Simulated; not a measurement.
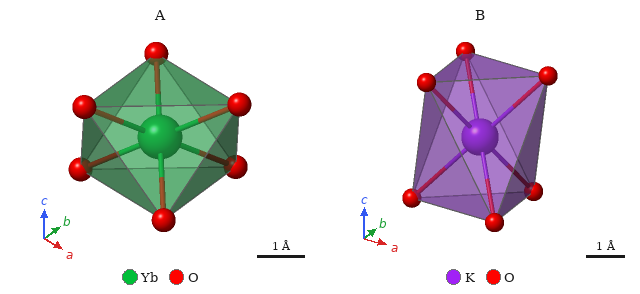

Coordination polyhedra in KYbO2 (R-3m). Continuous shape measures are computed against ideal polyhedra (0 is ideal; above about 3 the distortion is strong). Origin: the geometry relaxed at fixed volume with DFT PBEsol, scalar-relativistic, plane waves, PAW; the starting structure was generated, so it need not be a known form of this composition.

> Name each polyhedron.

A. YbO6: a slightly distorted octahedron (coordination number 6, S = 0.71; next best trigonal prism, S = 16.5); mean bond 2.24 Å.
B. KO6: a clearly distorted octahedron (coordination number 6, S = 2.37; next best trigonal prism, S = 14.3); mean bond 2.69 Å.

The PBEsol fixed-volume relaxation behind this (4 atoms in its input) took 57 s on 4 threads (processor not recorded). The program was a development build.
